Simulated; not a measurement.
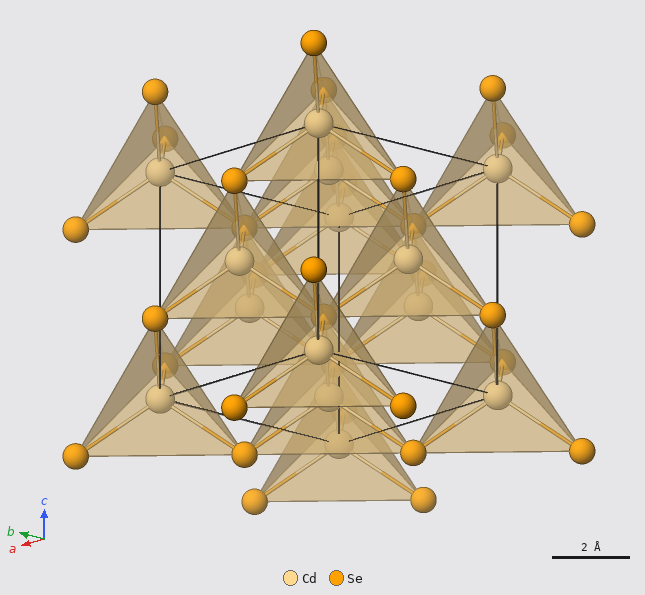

Polyhedral drawing of the structure, looking from a general direction. The drawn cell (a repeat of the simulation cell) is drawn as a box. A few atoms beyond the faces are included.

CdSe, a = 6.14 Å, b = 6.28 Å, c = 6.14 Å, α = 90.00°, β = 90.00°, γ = 90.00°.

Run with DFT, r2SCAN, plane waves, PAW and these settings: 500 eV cutoff, k-points about 0.22 Å⁻¹ apart, no spin polarisation.

Question: What is the electronic character?

Answer: A semiconductor at this level, with a gap of 0.96 eV, direct.

Question: What pressure does the calculation give for this cell?

Answer: The computed pressure is -1.2 GPa (stretched: it would shrink).

The structure comes from a structure type filled with these elements by a generator (whether the compound takes this form wasn't checked). The cell was then strained or its atoms displaced on purpose. It went into a calculation with the program.

Cost: the r2SCAN single point behind this (2 atoms in its input) took 6 s of wall time on 4 threads (processor not recorded). The program was a development build.
